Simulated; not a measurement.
HfSi$_{2}$: geometry relaxation (part 2 of 2)

HfSi$_{2}$ (Cmcm, 6 atoms in the cell); DFT PBE, scalar-relativistic, plane waves, PAW, no spin polarisation; cutoff 420 eV, 8×8×8 k-mesh, Gaussian smearing of 0.05 eV.

Geometry of the input (Å; fractional positions):
```
1.8441  -7.2774  0.0000
1.8441  7.2774  0.0000
0.0000  0.0000  3.6288
Hf 0.6040  0.3960  0.2500
Hf 0.3960  0.6040  0.7500
Si 0.9390  0.0610  0.2500
Si 0.0610  0.9390  0.7500
Si 0.2500  0.7500  0.2500
Si 0.7500  0.2500  0.7500
```

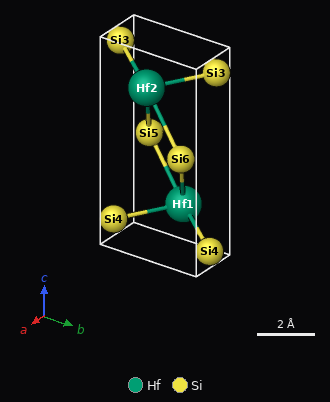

*The geometry at step 3 of the log (ball-and-stick view of the reduced cell, seen slightly off an axis; atoms are numbered from 1 in the order of the input).*

## Log, continued
```
SCF iter   1: F=—  HF=-33989.330680 eV  |F-HF|=—  |Δ(HF+E_count)|=         —  Δρ=2.93e-4  dr2=2.79e-4  ethr=3.98e-7  ⟨swp⟩=2.0  Hψ=17005  notcnv=0
preconditioner: auto → Kerker (q_TF=auto, 2.570 Å⁻¹)  [metal: Δε(μ)=0.011 eV  Ē_g=10.976 eV  σ=0.050 eV  W_gap=0.13  n_scr=30 (ndim 8)  ℏωp=27.1 eV  f_vac=0.000  D(μ)=1.58/eV (n_scr^D=2)]
SCF iter   2: F=—  HF=-33989.330646 eV  |F-HF|=—  |Δ(HF+E_count)|=   3.39e-5  Δρ=1.81e-4  dr2=1.27e-4  ethr=3.98e-7  ⟨swp⟩=1.1  Hψ=4316  notcnv=0
SCF iter   3: F=—  HF=-33989.330659 eV  |F-HF|=—  |Δ(HF+E_count)|=   1.35e-5  Δρ=3.12e-5  dr2=1.37e-6  ethr=1.86e-7  ⟨swp⟩=2.0  Hψ=5393  notcnv=0
SCF iter   4: F=—  HF=-33989.330658 eV  |F-HF|=—  |Δ(HF+E_count)|=   1.30e-6  Δρ=2.32e-5  dr2=8.08e-7  ethr=1.88e-10  ⟨swp⟩=7.2  Hψ=22227  notcnv=0
SCF iter   5: F=—  HF=-33989.330658 eV  |F-HF|=—  |Δ(HF+E_count)|=   2.21e-7  Δρ=7.87e-6  dr2=1.30e-7  ethr=1.19e-9  ⟨swp⟩=2.9  Hψ=7509  notcnv=0
SCF iter   6: F=-33989.330657 eV  HF=-33989.330657 eV  |F-HF|=5.75e-9  |Δ(HF+E_count)|=   2.56e-8  Δρ=1.86e-6  dr2=7.03e-9  ethr=1.88e-10  ⟨swp⟩=4.0  Hψ=14299  notcnv=0
SCF 5 converged in 6 iterations: F = -33989.330657 eV  dr2 = 7.03e-9
relax step   5: F+E_penalty+E_count = -33989.33065748 eV  Δ(F+E_penalty+E_count) = -2.119e-4 eV  max|allowed force component| = 1.115e-2 eV/Å  Δτ_max = 0.0047 Å  P = +1.250 GPa  Ω = 97.399 Å³  energy of the carried Pulay correction = +7.301e-18 eV  fix = [volume]  reactions: volume +1.250 GPa  (6 SCF iters, dr2 threshold 1.28e-7 eV, accepted)
Initial wavefunctions: pseudopotential atomic-orbital guess (no wavefunctions were taken with the density)
iter 1 solved again at ethr=1.48e-7 eV; its pass at ethr=3.10e-3 eV (dr2=1.01e-4 eV) is discarded
SCF iter   1: F=—  HF=-33989.330622 eV  |F-HF|=—  |Δ(HF+E_count)|=         —  Δρ=8.57e-6  dr2=1.16e-8  ethr=1.48e-7  ⟨swp⟩=3.0  Hψ=27203  notcnv=0
eigensolver tolerance schedule: the retry pair's looser diagonalisation over-reported the residual by 8656.27 of it (diagonalisation noise at 0.71 of the residual, at the tolerance the schedule requests for it); recorded, not acted on — ethr = c·dr2/N_el stays at c = 1.0e-1
preconditioner: auto → Kerker (q_TF=auto, 2.570 Å⁻¹)  [metal: Δε(μ)=0.012 eV  Ē_g=10.977 eV  σ=0.050 eV  W_gap=0.13  n_scr=30 (ndim 8)  ℏωp=27.1 eV  f_vac=0.000  D(μ)=1.58/eV (n_scr^D=2)]
SCF iter   2: F=—  HF=-33989.330659 eV  |F-HF|=—  |Δ(HF+E_count)|=   3.61e-5  Δρ=4.75e-6  dr2=5.85e-9  ethr=1.71e-11  ⟨swp⟩=3.2  Hψ=10430  notcnv=0
SCF iter   3: F=—  HF=-33989.330659 eV  |F-HF|=—  |Δ(HF+E_count)|=   1.60e-8  Δρ=2.18e-6  dr2=2.33e-9  ethr=8.60e-12  ⟨swp⟩=2.5  Hψ=8065  notcnv=0
SCF iter   4: F=-33989.330659 eV  HF=-33989.330659 eV  |F-HF|=2.69e-10  |Δ(HF+E_count)|=   3.76e-9  Δρ=3.75e-7  dr2=3.86e-10  ethr=1.41e-12  ⟨swp⟩=3.6  Hψ=17362  notcnv=0
SCF 6 converged in 4 iterations: F = -33989.330659 eV  dr2 = 3.86e-10
relax step   6: F+E_penalty+E_count = -33989.33065858 eV  Δ(F+E_penalty+E_count) = -1.096e-6 eV  max|allowed force component| = 1.117e-2 eV/Å  Δτ_max = 0.0000 Å  P = +1.249 GPa  Ω = 97.399 Å³  fix = [volume]  reactions: volume +1.249 GPa  stress off target by 3.99e-2 GPa on what of the cell is left free  SCF on the basis re-selected at this cell (its energy is not comparable with the rows above)  (4 SCF iters)
basis re-selected at this cell: Δ(F+E_penalty+E_count) = -1.096e-6 eV, ΔP = -0.001 GPa vs the last step (what re-selecting the basis moved, of the pressure what is left beyond the Pulay correction that the steps carried, after the strain that the cell walked since its last selection, with what the two solves' SCF thresholds leave and, on support functions, any second-order correction that the steps lacked; it is no measure of the basis error at this ecutwfc). This SCF's stress stands 3.99e-2 GPa from its target on what of the cell is left free (relax.cell.stress_tol is 2.00e-1 GPa) and its largest allowed force component is 1.12e-2 eV/Å (relax.f_tol is 2.00e-2 eV/Å): within both
SCF converged after 4 iterations
Free energy (F): -33989.330659 eV
Harris-Foulkes:  -33989.330659 eV  (|F-HF|=2.69e-10)
Internal energy: -33989.328681 eV  (E = F + TS)
E sigma→0 (E₀):  -33989.329670 eV
Entropy (-TS):   -0.001978 eV (-0.330 meV/atom)
Fermi energy:    15.696193 eV
--- Per-component energies (eV) ---
  E_band       = -8.975511
  E_kinetic    = 1017.992430
  E_local      = -13089.742892  (includes V_loc(G=0)·N_el)
  E_nonlocal   = -2386.469012
  E_hartree    = 6168.759609
  E_xc         = -826.095627
  E_vxc        = -726.939255  (∫ρ·V_xc dr)
  E_paw        = -15905.031375  (= ΣΔE_a)
  E_vpaw       = 2838.664103  (= ΣTr[D̂ρ^β])
  E_aug_tail   = 0.000023  (compensation charges beyond the density's cutoff)
  E_ewald      = -8968.741836
  E_smearing   = -0.001978  (= −TS)
  E_closure    = -0.000000  (closes the sum)
  Σ components = -33989.330659   (vs F -33989.330659, Δ=0.00e0)
--- Forces (eV/Å), atoms counted from 1 ---
  atom   1  Hf     0.00000000    -0.00470489    -0.00000000
  atom   2  Hf    -0.00000000     0.00470489     0.00000000
  atom   3  Si     0.00000000     0.00611897    -0.00000000
  atom   4  Si    -0.00000000    -0.00611897     0.00000000
  atom   5  Si    -0.00000000     0.01116714     0.00000000
  atom   6  Si     0.00000000    -0.01116714    -0.00000000
  max |Σ_I F_I| component: 6.94e-18 eV/Å
--- Stress (GPa, compression-positive) ---
        1.289284       0.000000       0.000000
        0.000000       1.236278       0.000000
        0.000000       0.000000       1.222526
  P = ⅓ Tr σ = 1.2494 GPa (12.494 kbar)
--- Band table (eV; the first three rows and the last of 105) ---
  k-point 0: bands = ["-46.3484", "-46.3441", "-15.1685", "-15.0796", "-15.0635", "-15.0471", "-15.0386", "-15.0084", "2.8479", "3.6347", "3.6391", "3.6463", "3.6466", "3.6471", "3.6497", "3.6512", "3.6551", "3.6553", "3.6607", "3.6612", "3.6632", "3.6668", "3.6749", "4.8744", "7.0410", "11.8262", "12.4283", "12.4974", "12.7289", "13.0101", "13.0681", "13.0941", "13.1431", "15.5873", "16.8313", "16.9641", "17.2929", "17.5168", "17.7322", "18.0577", "18.0878"]
  k-point 1: bands = ["-46.3478", "-46.3438", "-15.1633", "-15.0773", "-15.0670", "-15.0624", "-15.0387", "-15.0268", "3.0385", "3.6376", "3.6387", "3.6452", "3.6465", "3.6494", "3.6495", "3.6498", "3.6565", "3.6572", "3.6596", "3.6608", "3.6652", "3.6662", "3.6732", "5.0115", "7.2539", "10.6871", "11.2987", "12.6152", "12.8327", "13.1249", "13.1441", "13.2722", "13.9017", "16.0673", "16.2547", "16.4749", "16.7834", "17.5008", "17.5984", "18.4655", "18.8051"]
  k-point 2: bands = ["-46.3463", "-46.3432", "-15.1528", "-15.1099", "-15.0713", "-15.0672", "-15.0599", "-15.0451", "3.5369", "3.6368", "3.6436", "3.6456", "3.6467", "3.6491", "3.6533", "3.6557", "3.6577", "3.6606", "3.6614", "3.6616", "3.6648", "3.6672", "3.7229", "5.4219", "7.8120", "9.0278", "9.7403", "12.5306", "13.0789", "13.1204", "13.2364", "13.4609", "14.8589", "15.1781", "15.6785", "16.3505", "16.9352", "17.3278", "18.2054", "18.3757", "18.7114"]
  k-point 104: bands = ["-46.3432", "-46.3432", "-15.1713", "-15.1713", "-15.0714", "-15.0714", "-15.0597", "-15.0597", "3.6303", "3.6303", "3.6411", "3.6411", "3.6482", "3.6482", "3.6544", "3.6544", "3.6610", "3.6610", "3.6670", "3.6670", "3.6682", "3.6682", "6.0711", "6.0711", "6.4468", "6.4468", "11.4635", "11.4635", "12.3504", "12.3504", "13.3546", "13.3546", "14.7145", "14.7145", "15.7070", "15.7070", "18.1145", "18.1145", "18.7964", "18.7964", "18.8779"]
--- Relaxed structure (5 steps of the walk, 5 accepted, 1 SCFs on fresh bases) ---
  F+E_penalty+E_count = -33989.33065858 eV   max|allowed force component| = 1.117e-2 eV/Å   (the final SCF, on the basis selected at the relaxed cell)
  cell:  # Å, volume = 97.3986 Å³
    - [1.8305822397195575, -7.270096131150188, -2.9644741619338147e-18]
    - [1.8305822397195575, 7.270096131150188, 2.964474161933814e-18]
    - [-6.835466515652599e-34, 1.4782092628189135e-18, 3.659260441287977]
  atoms:
    - { symbol: Hf, position: [0.6052735625343094, 0.39472643746569064, 0.25] }
    - { symbol: Hf, position: [0.39472643746569064, 0.6052735625343094, 0.7500000000000001] }
    - { symbol: Si, position: [0.945722940862219, 0.05427705913778097, 0.25] }
    - { symbol: Si, position: [0.05427705913778097, 0.945722940862219, 0.7500000000000001] }
    - { symbol: Si, position: [0.25015564226282516, 0.7498443577371748, 0.25] }
    - { symbol: Si, position: [0.7498443577371748, 0.25015564226282516, 0.7500000000000001] }
```

## Trajectory as extended XYZ (Å, eV, eV/Å), 6 frames, from step=1 to step=6
```
6
Lattice="1.8441 -7.2774 0.0000 1.8441 7.2774 0.0000 0.0000 0.0000 3.6288" Properties=species:S:1:pos:R:3:forces:R:3 step=1 energy=-33989.23721 pressure_GPa=0.90
Hf    1.8441   -1.5137    0.9072    0.0000  -0.2161   0.0000
Hf    1.8441    1.5137    2.7216    0.0000   0.2161   0.0000
Si    1.8441   -6.3896    0.9072    0.0000  -0.8187   0.0000
Si    1.8441    6.3896    2.7216    0.0000   0.8187   0.0000
Si    1.8441    3.6387    0.9072    0.0000   0.0422   0.0000
Si    1.8441   -3.6387    2.7216    0.0000  -0.0422   0.0000
6
Lattice="1.8225 -7.1889 0.0000 1.8225 7.1889 0.0000 0.0000 0.0000 3.7171" Properties=species:S:1:pos:R:3:forces:R:3 step=2 energy=-33989.30304 pressure_GPa=0.71
Hf    1.8225   -1.5116    0.9293    0.0000   0.1099   0.0000
Hf    1.8225    1.5116    2.7878    0.0000  -0.1099   0.0000
Si    1.8225   -6.3767    0.9293    0.0000  -0.2580   0.0000
Si    1.8225    6.3767    2.7878    0.0000   0.2580   0.0000
Si    1.8225    3.5910    0.9293    0.0000  -0.0431   0.0000
Si    1.8225   -3.5910    2.7878    0.0000   0.0431   0.0000
6
Lattice="1.8457 -7.2722 0.0000 1.8457 7.2722 0.0000 0.0000 0.0000 3.6282" Properties=species:S:1:pos:R:3:forces:R:3 step=3 energy=-33989.30836 pressure_GPa=1.63
Hf    1.8457   -1.5272    0.9070    0.0000  -0.1165   0.0000
Hf    1.8457    1.5272    2.7211    0.0000   0.1165   0.0000
Si    1.8457   -6.5142    0.9070    0.0000   0.4241   0.0000
Si    1.8457    6.5142    2.7211    0.0000  -0.4241   0.0000
Si    1.8457    3.6462    0.9070    0.0000  -0.0434   0.0000
Si    1.8457   -3.6462    2.7211    0.0000   0.0434   0.0000
6
Lattice="1.8311 -7.2702 0.0000 1.8311 7.2702 0.0000 0.0000 0.0000 3.6582" Properties=species:S:1:pos:R:3:forces:R:3 step=4 energy=-33989.33045 pressure_GPa=1.24
Hf    1.8311   -1.5325    0.9146    0.0000   0.0275   0.0000
Hf    1.8311    1.5325    2.7437    0.0000  -0.0275   0.0000
Si    1.8311   -6.4763    0.9146    0.0000  -0.0452   0.0000
Si    1.8311    6.4763    2.7437    0.0000   0.0452   0.0000
Si    1.8311    3.6354    0.9146    0.0000  -0.0103   0.0000
Si    1.8311   -3.6354    2.7437    0.0000   0.0103   0.0000
6
Lattice="1.8306 -7.2701 0.0000 1.8306 7.2701 0.0000 0.0000 0.0000 3.6593" Properties=species:S:1:pos:R:3:forces:R:3 step=5 energy=-33989.33066 pressure_GPa=1.25
Hf    1.8306   -1.5307    0.9148    0.0000  -0.0046   0.0000
Hf    1.8306    1.5307    2.7444    0.0000   0.0046   0.0000
Si    1.8306   -6.4809    0.9148    0.0000   0.0061   0.0000
Si    1.8306    6.4809    2.7444    0.0000  -0.0061   0.0000
Si    1.8306    3.6328    0.9148    0.0000   0.0112   0.0000
Si    1.8306   -3.6328    2.7444    0.0000  -0.0112   0.0000
6
Lattice="1.8306 -7.2701 0.0000 1.8306 7.2701 0.0000 0.0000 0.0000 3.6593" Properties=species:S:1:pos:R:3:forces:R:3 step=6 energy=-33989.33066 pressure_GPa=1.25
Hf    1.8306   -1.5307    0.9148    0.0000  -0.0047   0.0000
Hf    1.8306    1.5307    2.7444    0.0000   0.0047   0.0000
Si    1.8306   -6.4809    0.9148    0.0000   0.0061   0.0000
Si    1.8306    6.4809    2.7444    0.0000  -0.0061   0.0000
Si    1.8306    3.6328    0.9148    0.0000   0.0112   0.0000
Si    1.8306   -3.6328    2.7444    0.0000  -0.0112   0.0000
```

## Key numbers

```csv
quantity,value
outcome,converged
space group (tolerance 0.01 Å),Cmcm (63)
electrons treated,68
free energy,−33989.3307 eV
Fermi energy,15.696 eV
gap on the k-point mesh,none (metallic)
pressure,1.25 GPa
final volume,97.40 Å³
largest force (length of the vector) at the end,0.011 eV/Å
final cell,"a = 7.497 Å, b = 7.497 Å, c = 3.659 Å, α = 90.00°, β = 90.00°, γ = 151.73°"
hardware,"8 threads of Intel Xeon @ 2.50GHz (Skylake/Cascade Lake), 32 GiB of memory available, shared host"
wall time,30 s (CPU time 3.6 min)
peak memory,0.82 GiB
```

## Remarks

Spin–orbit coupling is left out, which matters for Hf.
